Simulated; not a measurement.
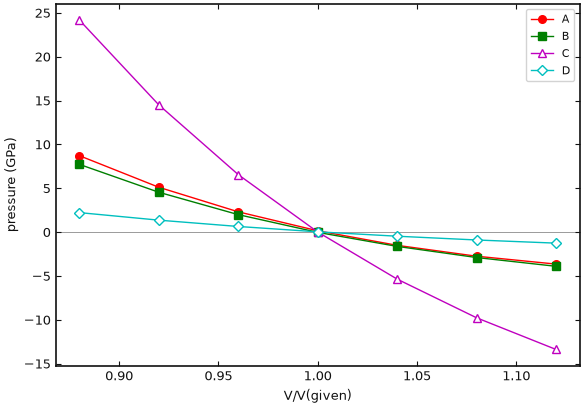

The picture above shows the pressure against V/V(given), with one curve for each element, for Li, Nb, Sb and Zn (all in space group P6_3/mmc (No. 194)). The labels are replaced by letters.

Computed with an electronic-structure code: plane-wave DFT, scalar-relativistic PAW made under PBE with cores redone for the functional, no dispersion; the given relaxed cell is scaled uniformly, energy at zero smearing counts from the unscaled cell, pressure at the given Fermi-Dirac smearing is positive in compression. Level: BLYP, no spin polarisation.

- wave cutoff: 420 eV
- smearing width: 0.1 eV

Which letter stands for which compound?

Answer. A: Zn; B: Sb; C: Nb; D: Li.

Timing: 28 timed runs behind this (BLYP equation of state) needed 1.5 to 9.4 s of wall time each (median 4.9 s), on 2 threads of various Arm Neoverse and Intel Xeon processors. Shared hosts; development build.
